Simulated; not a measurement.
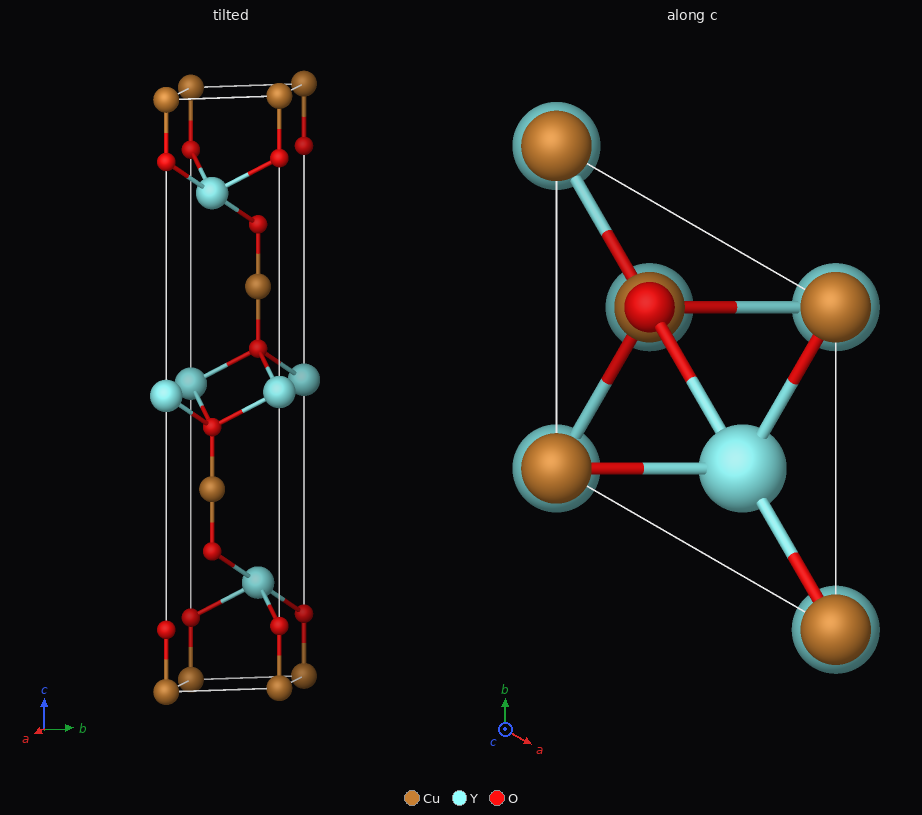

Ball-and-stick drawing of the structure, looking slightly off an axis and along the c axis. Thin lines show the conventional unit cell, with boundary atoms drawn in all their periodic places.

YCuO$_{2}$, space group R-3m (No. 166), a = 3.39 Å, b = 3.39 Å, c = 17.00 Å, α = 90.00°, β = 90.00°, γ = 120.00°.

Results below were computed with DFT, HSE06, plane waves, PAW; the settings were an energy cutoff of 420 eV, k-points about 0.36 Å⁻¹ apart, no spin polarisation.

Predict the gap.

Answer. An insulator at this level, with a gap of 3.89 eV, indirect; the smallest direct gap is 3.99 eV.

What pressure does the calculation give for this cell?

Answer. The computed pressure is 11.2 GPa (compressed: it would expand).

It goes back to a structure type filled with these elements by a generator (whether the compound takes this form wasn't checked). The cell was then strained or its atoms displaced on purpose. An electronic-structure calculation with the program was run on it.

At this level of theory the cell isn't at rest (compressed, at 11 GPa), so its distances can differ from those at equilibrium, the more so the softer the solid.

The HSE06 single point behind this (4 atoms in its input) took 89 s on 4 threads (processor not recorded). The program was a development build.
